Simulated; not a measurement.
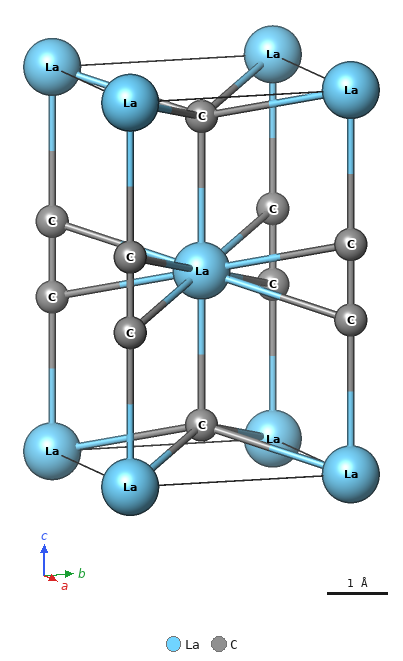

Phonons of a crystal of LaC₂ (a generated structure), space group I4/mmm (No. 139), at the zone centre. Style: ball-and-stick. Shown: the conventional cell (2 times the calculation's cell), slightly off an axis. Lengths and directions refer to the drawn axes.

Level of theory: DFT PBE, scalar-relativistic, plane waves, PAW. (plane-wave cutoff 420 eV; k-point mesh 16 × 16 × 16; occupations fermi dirac; smearing width 0.15 eV; no spin polarisation)

The frequencies depend somewhat on the k-mesh and the smearing.

Q: List the optical modes.

A: The calculation's cell holds 3 atoms, so there are 6 optical modes, in 4 levels. The optical modes span E_u + A₂u + E_g + A₁g. No level is unstable.

```csv
level,symmetry,frequency (cm⁻¹),activity
1,E_u,269,infrared-active
2,A₂u,320,infrared-active
3,E_g,347,Raman-active
4,A₁g,1650,Raman-active
```

The crystal is a metal, so free carriers screen the infrared response.

The displacement patterns (one member of each degenerate set):

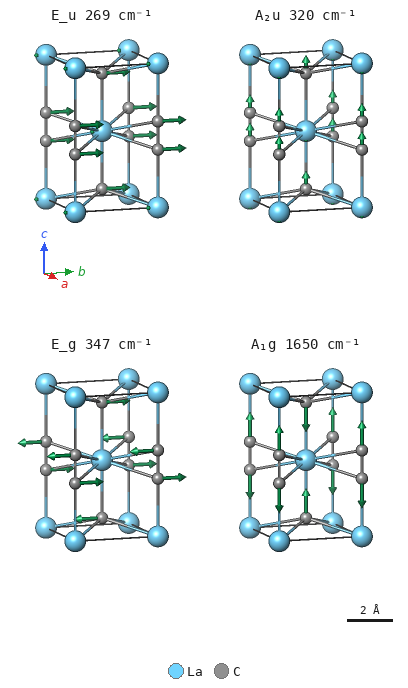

The PBE phonon run behind this took 6.9 min of wall time on one thread of Arm Neoverse V1, with a peak memory of 1.6 GiB. Launch command: `dft run input.yaml --threads 1 --pin off --max-ram 2048MiB --backend cpu --events-out ev --progress --plain --runs-dir out`. The host was shared with other jobs. The program was a development build.
